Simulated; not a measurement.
**SnS: density, localisation and related maps**

Input file:

```
crystal:
  lattice:
    - [0.0649412647, 2.9203072862, 2.9203072862]
    - [2.9203072862, 0.0649412647, 2.9203072862]
    - [2.9203072862, 2.9203072862, 0.0649412647]
  atoms:
    - { symbol: Sn, position: [0.0, 0.0, 0.0] }
    - { symbol: S, position: [0.5, 0.5, 0.5] }
kpoints:
  mp_grid: { grid: [6, 6, 6] }
  band_path:
    path:
      - [0.0, 0.0, 0.0]
      - [0.5, 0.0, 0.5]
      - [0.625, 0.25, 0.625]
      - [0.375, 0.375, 0.75]
      - [0.5, 0.5, 0.5]
      - [0.5, 0.25, 0.75]
      - [0.5, 0.475, 0.525]
      - [0.468099, 0.499186, -0.468587]
      - [-0.059652, 0.003499, 0.45402]
    npoints: 1
hamiltonian:
  xc: hse06
scf:
  occupations: { method: fermi_dirac, width: 0.02 }
  n_extra_bands: 4
output:
  forces: true
  stress: true
  eigenvalues: true
  write_density: true
  write_potential: true
  elf: true
  volumetric_format: npy
```

Launched as:

```sh
dft run input.yaml --threads 4 --pin off --max-ram 3686MiB --backend cpu --events-out ev --progress --plain --runs-dir out
```

Below, planes, directions and counts refer to the conventional cell (a = 4.04 Å, b = 4.04 Å, c = 10.23 Å, α = 90.00°, β = 90.00°, γ = 120.00°).

Space group R-3m; started from the rocksalt prototype, which need not be the ambient phase; changed on purpose from its base cell (epitaxial 111 strain -1.7%).

These are results of DFT, HSE06, plane waves, PAW, not measurements.

The density is the valence pseudo-density of a PAW calculation; it isn't the true density close to the nuclei.

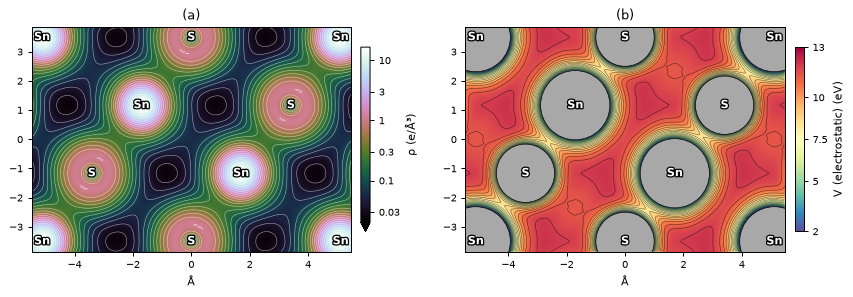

Figure 1. (a) valence electron density; (b) electrostatic potential (local pseudopotential plus Hartree) felt by an electron on the (110) plane of the conventional cell. Grey discs cover the atomic cores in the potential map.

Describe what can be read from this map.

Answer.
- The plane passes through Sn and S nuclei.
- Sn–S (2.89 Å): the density is about 0.25 e/Å³ at the midpoint.
- Between the atoms the lowest density in this plane is 0.02 e/Å³.
- Outside the cores the potential energy rises away from the atoms and is highest about 2.4 Å from the nearest atoms; its zero is arbitrary.

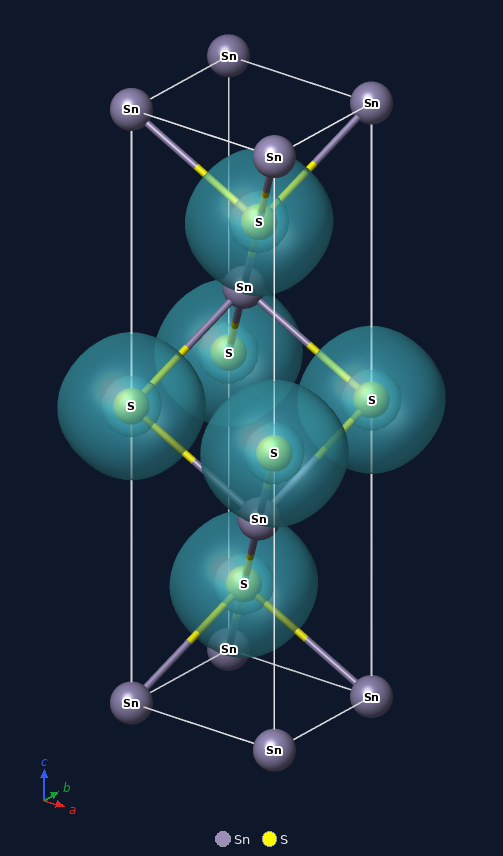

Figure 2. Isosurface of the electron localisation function at 0.65 (cyan), seen slightly off an axis. Only the valence region is drawn (cores and ρ < 0.01 e/Å³ removed). Sticks mark near contacts.

Where are the electrons localised?

Answer. The ELF exceeds this value in three regions wrapped around S (the valence shell of each), counted in one cell of 6 atoms. Regions shared between cells count once.


Sn–S (2.89 Å): the ELF peaks at about 0.85 in the valence shell of S, 0.8 Å from its nucleus, and drops to about 0.30 between the two atoms.

Time and hardware: the HSE06 single point behind this (2 atoms in its input) took 1.9 min of wall time on 4 threads (processor not recorded). The program was a development build.
